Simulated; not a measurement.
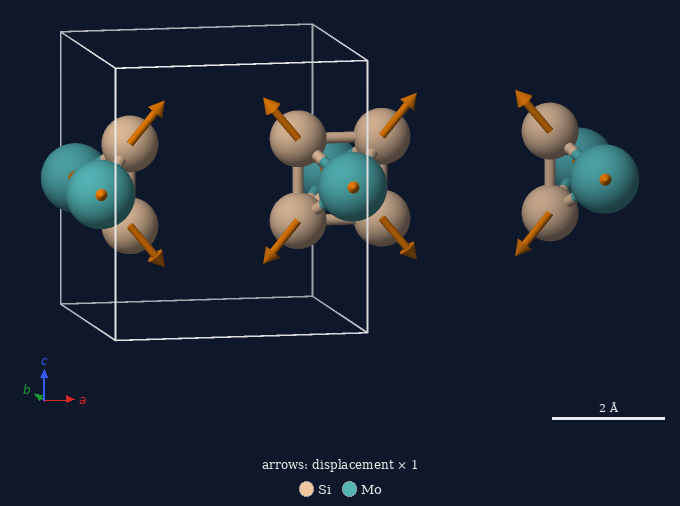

This is a relaxation of solid Si₂Mo (a generated structure, set up in Pmmm) (coarse preliminary run). The starting structure is drawn; orange arrows show the displacements (the part carried along by the change of the cell is left out), at their true length.

A ball-and-stick model of the cell of the calculation, repeated 2 × 1 × 1 with one cell outlined, seen slightly off an axis.

The calculation used DFT PBE, scalar-relativistic, plane waves, PAW. Settings: plane-wave cutoff 420 eV; k-point mesh 4 × 4 × 4; occupations gaussian; smearing width 0.1 eV; no spin polarisation; cell and atoms relaxed; force threshold 0.04 eV/Å; at most 70 steps.

What happened in the run?

The largest moves relative to the cell, 1.00 Å, are those of Si atoms. Largest moves by element: Si 1.00 Å, Mo 0.21 Å. The volume changes by +35.1 %, with a 4.610 → 5.441 Å (+18.0 %), b 4.680 → 4.743 Å (+1.3 %), c 4.920 → 5.555 Å (+12.9 %). Among the contacts that change: Si–Si 2.130 → 4.452 Å, Si–Si 1.480 → 3.206 Å, Si–Si 1.533 → 3.089 Å, Si–Si 3.440 → 2.349 Å. Near contacts open: Si–Si (1.48 → 3.21 Å), Si–Si (1.53 → 3.09 Å), Si–Si (2.13 → 4.45 Å). Bond angles that change, for instance: Si–Mo–Si 89.8° → 119.8°, Mo–Si–Mo 90.2° → 60.2°, Si–Mo–Si 58.7° → 77.1°. The space group stays Pmmm (No. 47). Over 13 accepted moves (16 points after the start) the energy falls by 141.367 eV per cell of the calculation. The largest force component goes from 140 to 0.028 eV/Å. The pressure goes from 411.59 to 0.02 GPa. The line search rejected the trial step at point 10 of the run, counted from 0. The SCF was repeated twice at an unchanged geometry on a basis and grid sized afresh for the cell, which shifted the energy by 42.3 meV per cell of the calculation at most. Cost: 110 s on 1 thread of Arm Neoverse V2 (shared host), peak memory 0.41 GiB.
